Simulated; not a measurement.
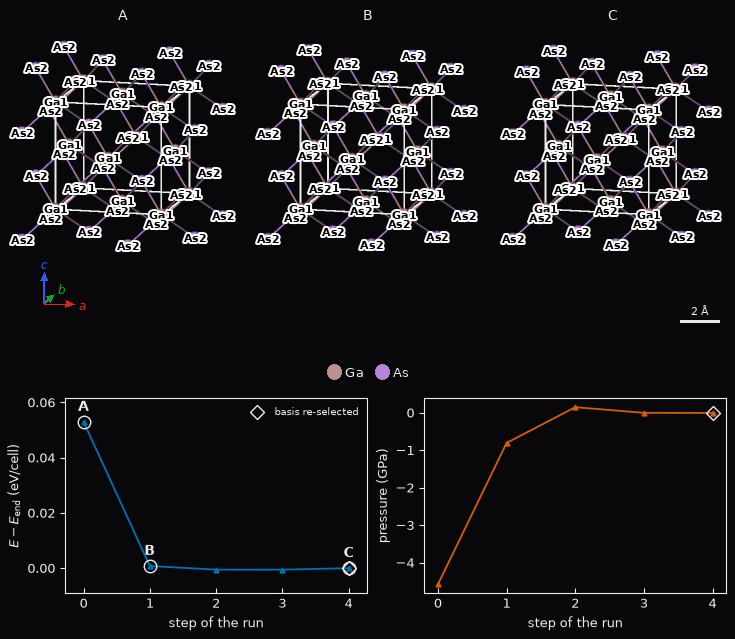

Frames of a relaxation of crystalline GaAs (built on the zincblende type), marked on the history of the run. The picture is a ball-and-stick view of the conventional cell (4 times the calculation's cell), seen slightly off an axis. Lengths and directions refer to the drawn axes.

Computed with DFT, LDA, plane waves, PAW. Set-up: plane-wave cutoff 420 eV; k-point mesh 8 × 8 × 8; occupations fermi dirac; smearing width 0.02 eV; no spin polarisation; cell and atoms relaxed; force threshold 0.005 eV/Å.

Describe the path.

Over 3 accepted moves (4 points after the start) the energy falls by 52.9 meV per cell of the calculation. All forces vanish by symmetry, so only the cell relaxes. The pressure goes from −4.58 to −0.01 GPa. At 1 point the geometry stayed and the basis and grid were re-selected for the new cell (energy shift of 0.6 meV per cell of the calculation at most each time). No atom moves by more than 0.005 Å relative to the cell. The drawn cell changes as follows: a = b = c 5.744 → 5.603 Å (−2.5 %); the volume changes by −7.2 %. Some distances before and after: Ga1–As2 2.487 → 2.426 Å. The space group stays F-43m (No. 216). Energy changes below include the shifts from bases selected anew. From step 0 to 1: volume −6.2 %, energy −52.1 meV per cell of the calculation. From step 1 to 4: volume −1.1 %, energy −0.8 meV per cell of the calculation.

```
step  E − E(0), meV/atom  pressure, GPa  volume, Å³/atom                      note
   0                0.00          -4.58           23.685                          
   1              -26.07          -0.81           22.228                          
   2              -26.73           0.15           21.940                          
   3              -26.74           0.00           21.984                          
   4              -26.46          -0.01           21.984  same geometry, new basis
```

The LDA relaxation behind this (2 atoms in its input) took 2.9 s of wall time on 4 threads of Arm Neoverse V1, with a peak memory of 0.36 GiB. Launch command: `dft run input.yaml --threads 4 --pin off --max-ram 7372MiB --backend cpu --events-out ev --progress --plain --runs-dir out`. The host was shared, and the program was a development build.
